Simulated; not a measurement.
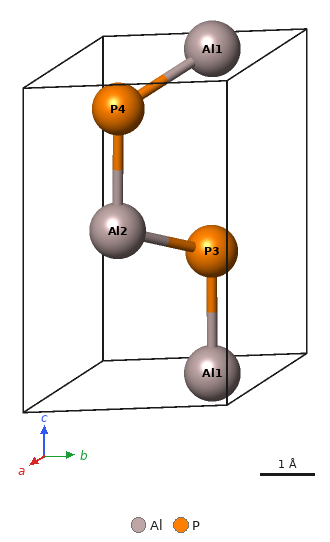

Figure 1. The input geometry (ball-and-stick view of the cell of the calculation, seen slightly off an axis; atoms are numbered from 1 in the order of the input). Near neighbours in the crystal (not all of them lie inside the picture): Al has 4 P at 2.38 to 2.39 Å; P has 4 Al at 2.38 to 2.39 Å.

Band-structure calculation, with input and output: AlP (part 1 of 2)

- system: AlP (4 atoms in the cell)
- method: DFT, HSE06, plane waves, PAW, no spin polarisation (unnamed code)

The structure was built on a prototype by a generator. The geometry comes from this level: r2SCAN (a point of a series of strains). It belongs to a series of runs on one base structure; here: uniaxial_x strain +1.5%. Figures and captions count atoms from 1; the log counts them from 0 in places.

Output:
```
Warning: output.stress: scf.convergence.dr2_threshold = 1e-7 eV (the SCF's general default) is looser than the 4e-10 eV advised for a printed stress (1e-10 eV for each atom of the cell: 4). What an SCF threshold leaves in a stress goes as its square root, and in the free energy as the threshold itself, and one threshold admits the most on a small cell: of the crystals measured, under no hybrid functional and no lock of the moments, on runs that ended without the residual-converged pass, on stresses that held no estimate of that error, the worst erred by over 100 MPa in a component at 1e-7 eV an atom and by under 5 at 1e-10. Set scf.convergence.dr2_threshold to 4e-10 eV or tighter. The threshold is an SCF's pass mark: one that does not reach it within its budget of iterations ends unconverged, or closes short of it on a stop that the run arms, and scf.convergence.dr2_threshold's page says what that costs each kind of run
Warning: output.stress: scf.exx.energy_threshold = 1e-6 eV is looser than the 4e-8 eV advised for a stress under a hybrid functional (1e-8 eV for each atom of the cell: 4). Every SCF of the exchange loop can meet its threshold on dr2 while the loop round them stops early: no threshold on dr2 bounds what that leaves in the stress. Set scf.exx.energy_threshold to 4e-8 eV or tighter. The threshold is the loop's pass mark: a loop that does not reach it within its budget of cycles ends unconverged, and scf.exx.energy_threshold's page has the law
scf.n_extra_bands = 5 over 8 filled bands (N_el = 16.0): the run solves 13 bands
Engine: dft, x86_64-unknown-linux-gnu
Pseudopotentials: kind: paw
Pseudopotential: Al, paw, valence charge 3, recommended cutoff 420 eV (normal), Al.paw
Pseudopotential: P, paw, valence charge 5, recommended cutoff 420 eV (normal), P.paw
Functional definition: HSE06
  parameter a = 0.25
  parameter omega = 0.11/bohr
  exchange = pbe_x - a*pbe_x_sr(omega) + a*exact_x_sr(omega)
  correlation = pbe_c
davidson cushion auto → on  (no smearing: the cushion is to keep the highest requested band from converging to the state above it; pin scf.eigensolver.cushion to override)
Crystal: 4 atoms, lattice volume = 83.477 Å³
Basis set: ecut = 420 eV, 1653 PW (Γ), exchange–correlation on 54×54×90 points (8 copies of the dense FFT grid, shifted against one another)
Bands: 13, of which v1, the nominal top of the filled ones, is band 8 counted from 1 (7 counted from 0)
Symmetry: 4 space group operations
Space group: Cmc21 (ITA 36), of the structure as read, at distance tolerance 4.4e-5 Å
k-points: 39 of 144 (time reversal used)
Non-local potential: Al, projectors of the file, l = 0: 2, l = 1: 2, l = 2: 1
Non-local potential: P, projectors of the file, l = 0: 2, l = 1: 2, l = 2: 2
PAW form: soft (Blöchl's): semilocal exchange-correlation on the pseudo side does not see the compensation charge
PAW frozen core: Al, regenerated for the run's functional, and the local potential with it (the file was generated under x = pbe(κ = 0.804, μ = 0.2195149727645171), c = pbe(β = 0.06672455060314922))
PAW frozen core: P, regenerated for the run's functional, and the local potential with it (the file was generated under x = pbe(κ = 0.804, μ = 0.2195149727645171), c = pbe(β = 0.06672455060314922))
PAW one-centre angular grid: Al, 110 points (default); XC on 64 Gauss nodes
PAW one-centre angular grid: P, 110 points (default); XC on 64 Gauss nodes
Initial density: superposition of atomic densities (neutral atoms: chi_scale 0, normalization atom), corrected by the library's trained network
Initial wavefunctions: pseudopotential atomic-orbital guess
Functional: x = pbe(κ = 0.804, μ = 0.2195149727645171), c = pbe(β = 0.06672455060314922), warm-up for x = pbe(κ = 0.804, μ = 0.2195149727645171) + 0.25 (exact − pbe) at short range (hse, ω = 0.20786987370883472 Å⁻¹), c = pbe(β = 0.06672455060314922); HSE06 as pw.x's `hse` composes it (authors' and Libxc's form: `xc: wpbeh`)
SCF iter   1: F=—  HF=-2588.849286 eV  |F-HF|=—  |Δ(HF+E_count)|=         —  Δρ=1.20e-3  dr2=1.95e-3  ethr=1.77e-3  ⟨swp⟩=8.3  Hψ=3053  notcnv=0
preconditioner: auto → none  [insulator: Δε(μ)=1.779 eV  Ē_g=8.740 eV  n_scr=10 (ndim 8)  ℏωp=16.3 eV  f_vac=0.000]
iter 2 solved again at ethr=3.47e-7 eV; its pass at ethr=1.22e-5 eV (dr2=5.56e-5 eV) is discarded
SCF iter   2: F=-2588.849659 eV  HF=-2588.849550 eV  |F-HF|=1.10e-4  |Δ(HF+E_count)|=   2.64e-4  Δρ=3.18e-4  dr2=5.64e-5  ethr=3.47e-7  ⟨swp⟩=3.7  Hψ=3223  notcnv=0  defer=4
SCF 1 stopped early in 2 iterations: F = -2588.849659 eV  dr2 = 5.64e-5
  greatest PAW one-centre occupation: 0.779 electrons in one spin orbital (limit 2), on the P atom at site 3 (counted from 0), in its partial waves of l = 0
Initial density: handed on by an earlier stage of this run
Initial wavefunctions: those handed on with the density
Functional: x = pbe(κ = 0.804, μ = 0.2195149727645171) + 0.25 (exact − pbe) at short range (hse, ω = 0.20786987370883472 Å⁻¹), c = pbe(β = 0.06672455060314922); HSE06 as pw.x's `hse` composes it (authors' and Libxc's form: `xc: wpbeh`)
Exchange kernel: α = 0.2500, screened, ω = 0.2079 Å⁻¹, Wigner–Seitz truncation, v(0) = 1046.6870 eV·Å³, q-mesh 6×6×4, nearest image of the exchange supercell L = 23.29 Å, pair-density grid 24×24×36, without the augmentation charges, whose exchange is taken in its separable form by FFT convolution over the k-point mesh (sized by the pseudopotential files, 24×24×45 at the most), smooth part of the exact exchange by density-matrix convolution
Frozen-core exchange: fock
SCF iter   1: F=—  HF=-2590.858150 eV  |F-HF|=—  |Δ(HF+E_count)|=         —  Δρ=2.44e-3  dr2=4.57e-3  ethr=3.52e-6  ⟨swp⟩=7.3  Hψ=2936  notcnv=0
preconditioner: auto → none  [insulator: Δε(μ)=2.482 eV  Ē_g=10.085 eV  n_scr=10 (ndim 8)  ℏωp=16.3 eV  f_vac=0.000]
SCF iter   2: F=—  HF=-2590.856118 eV  |F-HF|=—  |Δ(HF+E_count)|=   2.03e-3  Δρ=1.14e-3  dr2=1.17e-3  ethr=3.52e-6  ⟨swp⟩=4.0  Hψ=1766  notcnv=0
SCF iter   3: F=—  HF=-2590.860261 eV  |F-HF|=—  |Δ(HF+E_count)|=   4.14e-3  Δρ=4.56e-4  dr2=1.78e-4  ethr=3.52e-6  ⟨swp⟩=3.8  Hψ=1699  notcnv=0
SCF iter   4: F=—  HF=-2590.860205 eV  |F-HF|=—  |Δ(HF+E_count)|=   5.65e-5  Δρ=5.81e-5  dr2=1.19e-5  ethr=1.02e-6  ⟨swp⟩=2.3  Hψ=1181  notcnv=0  defer=1
SCF iter   5: F=—  HF=-2590.860294 eV  |F-HF|=—  |Δ(HF+E_count)|=   8.92e-5  Δρ=7.02e-5  dr2=4.12e-6  ethr=1.30e-8  ⟨swp⟩=4.7  Hψ=2176  notcnv=0  defer=1
SCF iter   6: F=-2590.860292 eV  HF=-2590.860292 eV  |F-HF|=1.94e-7  |Δ(HF+E_count)|=   1.30e-6  Δρ=5.78e-6  dr2=2.45e-7  ethr=1.30e-8  ⟨swp⟩=2.5  Hψ=1205  notcnv=0
SCF 2 stopped early in 6 iterations: F = -2590.860292 eV  dr2 = 2.45e-7
  Residual-converged pass: ⟨swp⟩=3.9  Hψ=1399  notcnv=0  max |occ|·‖R‖ = 6.6e-6 eV (tolerance 6.7e-6 eV)  dr2=2.40e-7  dr2_onsite=5.08e-9  max |Δocc| = 0.0e0
  greatest PAW one-centre occupation: 0.774 electrons in one spin orbital (limit 2), on the P atom at site 3 (counted from 0), in its partial waves of l = 0
hybrid outer 1: dexx = +5.347e-3 eV, tail = 2.79e-6 eV
Exchange kernel: α = 0.2500, screened, ω = 0.2079 Å⁻¹, Wigner–Seitz truncation, v(0) = 1046.6870 eV·Å³, q-mesh 6×6×4, nearest image of the exchange supercell L = 23.29 Å, pair-density grid 24×24×36, without the augmentation charges, whose exchange is taken in its separable form by FFT convolution over the k-point mesh (sized by the pseudopotential files, 24×24×45 at the most), smooth part of the exact exchange by density-matrix convolution
Frozen-core exchange: fock
SCF iter   1: F=—  HF=-2590.860317 eV  |F-HF|=—  |Δ(HF+E_count)|=         —  Δρ=1.01e-5  dr2=6.50e-8  ethr=8.72e-8  ⟨swp⟩=3.2  Hψ=1300  notcnv=0
preconditioner: auto → none  [insulator: Δε(μ)=2.508 eV  Ē_g=10.094 eV  n_scr=10 (ndim 8)  ℏωp=16.3 eV  f_vac=0.000]
SCF iter   2: F=—  HF=-2590.860317 eV  |F-HF|=—  |Δ(HF+E_count)|=   8.19e-8  Δρ=4.48e-6  dr2=1.18e-8  ethr=3.57e-10  ⟨swp⟩=5.2  Hψ=2136  notcnv=0  defer=2
SCF iter   3: F=-2590.860317 eV  HF=-2590.860317 eV  |F-HF|=2.92e-10  |Δ(HF+E_count)|=   2.61e-9  Δρ=1.64e-6  dr2=8.31e-10  ethr=6.41e-11  ⟨swp⟩=2.9  Hψ=1228  notcnv=0  defer=1
SCF 3 converged in 3 iterations: F = -2590.860317 eV  dr2 = 8.31e-10
  Residual-converged pass: ⟨swp⟩=3.8  Hψ=1358  notcnv=0  max |occ|·‖R‖ = 6.3e-7 eV (tolerance 6.3e-7 eV)  dr2=8.20e-10  dr2_onsite=1.45e-10  max |Δocc| = 0.0e0
```

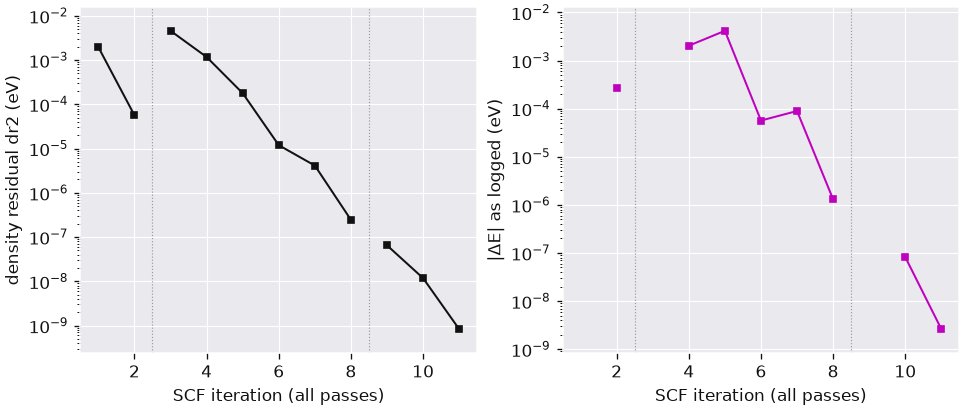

Figure 2. Convergence of the self-consistent field: density residual dr2 and size of the energy change against the SCF iteration. The run starts with a semilocal functional; after that each stretch between dotted lines is one SCF of the hybrid functional between two exact rebuilds of the exchange operator by the outer loop. Early passes are stopped at a loose threshold. The passes take 2, 6 and 3 iterations.

```
hybrid outer 2: dexx = +1.028e-7 eV, tail = 2.48e-9 eV, Δε = 8.63e-4 eV (about 2.59e-5 eV left of the loop's levels), ΔF = 1.98e-4 eV/Å (tail 7.39e-5)
the search or the solves at the SCF's close seem to have found levels that the self-consistency loop had missed (the run counts 1). By its estimate they hold under 1e-12 electrons; where the run keeps them, the occupations were computed again with them
NSCF: frozen V_eff on 7 k-points
hybrid SCF converged: 2 outer / 9 inner (+2 warm-up), last move |dexx| = 1.03e-7 eV, tail = 2.48e-9 eV
Stability not checked: this state was not tested for a lower state beside it, because the functional holds exact exchange (a hybrid, or Hartree-Fock), whose exchange loop this test does not read (fock_operator; see scf.lower_state_search)
Free energy (F): -2590.860317 eV
Frozen-core exchange: fock
Harris-Foulkes:  -2590.860317 eV  (|F-HF|=2.92e-10)
Internal energy: -2590.860317 eV  (E = F + TS)
E sigma→0 (E₀):  -2590.860317 eV
Fermi energy:    4.479296 eV
--- Per-component energies (eV) ---
  E_band       = -7.849828
  E_kinetic    = 186.495960
  E_local      = -168.267128  (includes V_loc(G=0)·N_el)
  E_nonlocal   = 87.230283
  E_hartree    = 51.714370
  E_xc         = -165.595179
  E_vxc        = -146.630949  (∫ρ·V_xc dr)
  E_exx        = -23.594803  (= α·E_x^exact, valence–valence)
  E_paw        = -2088.658292  (= ΣΔE_a)
  E_vpaw       = -22.917108  (= ΣTr[D̂ρ^β])
  E_aug_tail   = 0.000002  (compensation charges beyond the density's cutoff)
  E_ewald      = -469.944528
  E_core_change = -0.241000  (= ΣΔE_core)
  E_smearing   = -0.000000  (= −TS)
  E_closure    = -0.000000  (closes the sum)
  Σ components = -2590.860317   (vs F -2590.860317, Δ=0.00e0)
--- Forces (eV/Å), atoms counted from 1 ---
  atom   1  Al    -0.00000000     0.00170141    -0.01028837
  atom   2  Al     0.00000000    -0.00170141    -0.01028837
  atom   3  P     -0.00000000     0.00053505     0.01029377
  atom   4  P      0.00000000    -0.00053505     0.01029377
  max |Σ_I F_I| component: 1.08e-5 eV/Å
--- Stress (GPa, compression-positive) ---
       -2.451189      -0.000000       0.000000
       -0.000000      -0.965786       0.000000
       -0.000000       0.000000      -0.887170
  P = ⅓ Tr σ = -1.4347 GPa (-14.347 kbar)
--- Band table (eV; the first three rows and the last of 39) ---
  k-point 0: bands = ["-8.2751", "-6.4529", "-1.6296", "3.3409", "3.4648", "4.3608", "4.3919", "4.4793", "7.5384", "8.5047", "9.4695", "9.6237", "10.1392"]
  k-point 1: bands = ["-8.0873", "-6.8517", "-0.8503", "3.0740", "3.4705", "3.5914", "4.2077", "4.3035", "7.7711", "9.1427", "9.5904", "9.7342", "10.2445"]
  k-point 2: bands = ["-7.5593", "-7.5593", "0.9518", "0.9518", "3.8126", "3.8126", "3.9231", "3.9231", "8.4252", "8.4252", "10.0318", "10.0318", "10.1569"]
  k-point 38: bands = ["-6.1898", "-6.1898", "-1.1709", "-1.1709", "1.6690", "1.6690", "2.9397", "2.9397", "8.2704", "8.2704", "9.7446", "9.7446", "11.4037"]
```

The HSE06 single point behind this (4 atoms in its input) took 2 min of wall time on 4 threads of Intel Xeon at 2.7 GHz, with a peak memory of 2.3 GiB. Launch command: `dft run input.yaml --threads 4 --pin off --max-ram 4608MiB --backend cpu --events-out ev --progress --plain --runs-dir out`. The host was shared, and the unnamed code was a development build.
